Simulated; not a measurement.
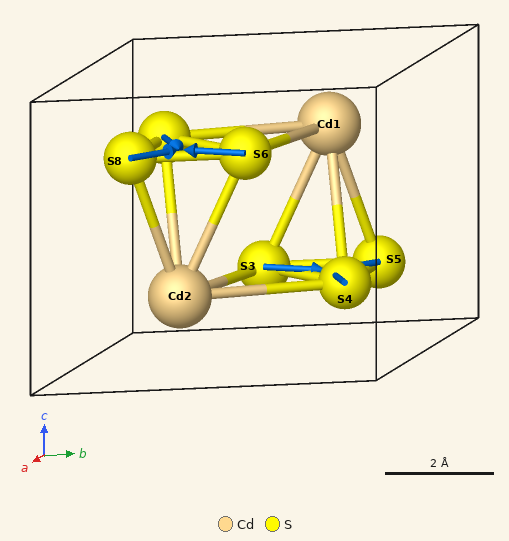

A relaxation of a crystal of CdS3 (a generated structure, set up in P6_3/mmc). The starting structure is drawn; blue arrows show the displacements (the part carried along by the change of the cell is left out), 10 times their true length.

Style: ball-and-stick. Shown: the cell of the calculation, slightly off an axis.

Computed with an electronic-structure code, DFT PBE, scalar-relativistic, plane waves, PAW.

Input
```yaml
crystal:
  lattice:
    - [6.5856395179, 0.0, 0.0]
    - [-3.292819759, 5.7033311227, 0.0]
    - [0.0, 0.0, 5.5393632132]
  atoms:
    - { symbol: Cd, position: [0.3333333333, 0.6666666667, 0.75] }
    - { symbol: Cd, position: [0.6666666667, 0.3333333333, 0.25] }
    - { symbol: S, position: [0.2225630795, 0.4451261591, 0.25] }
    - { symbol: S, position: [0.5548738409, 0.7774369205, 0.25] }
    - { symbol: S, position: [0.2225630795, 0.7774369205, 0.25] }
    - { symbol: S, position: [0.7774369205, 0.5548738409, 0.75] }
    - { symbol: S, position: [0.4451261591, 0.2225630795, 0.75] }
    - { symbol: S, position: [0.7774369205, 0.2225630795, 0.75] }
basis:
  ecutwfc: 420
kpoints:
  mp_grid: { grid: [6, 6, 8] }
hamiltonian:
  xc: pbe
scf:
  occupations: { method: gaussian, width: 0.1 }
output:
  forces: true
  stress: true
  eigenvalues: true
  write_density: true
  write_potential: true
  elf: true
  volumetric_format: npy
relax:
  adjacent_minimum: "off"
  f_tol: 0.01
  max_steps: 80
  cell: { stress_tol: 0.05 }
```

Run as
```bash
dft run input.yaml --threads 1 --pin off --max-ram 2560MiB --backend cpu --events-out ev --progress --plain --runs-dir out
```

Atoms of which element are displaced furthest, and by how much?

Sulfur: up to 0.12 Å, against 0.00 Å for cadmium.

What did the optimiser do to the structure, and how much energy did it gain?

The energy falls by 58.7 meV per atom in 11 accepted moves (14 points after the start). Largest force component: 0.08 eV/Å at the start, under 0.0001 eV/Å at the end. The pressure goes from 0.22 to 0.00 GPa. The line search rejected the trial step at point 4 of the run, counted from 0. The SCF was repeated twice at an unchanged geometry on a basis and grid sized afresh for the cell, which shifted the energy by 4.2 meV per atom at most. The largest moves relative to the cell, 0.12 Å, are those of S3, S4, S5, S6, S7 and S8. S7 goes along [2 1 0]. Cd stays in place. Cell: a = b 6.586 → 6.936 Å (+5.3 %), c 5.539 → 6.730 Å (+21.5 %). Volume +34.8 %. Some distances before and after: Cd1–S3 3.044 → 3.576 Å, Cd1–S6 3.354 → 3.557 Å, S3–S4 2.188 → 2.097 Å. The space group stays P6_3/mmc (No. 194). Cost: 11 min on 1 thread of Arm Neoverse N1, on a shared host, peak memory 0.67 GiB.
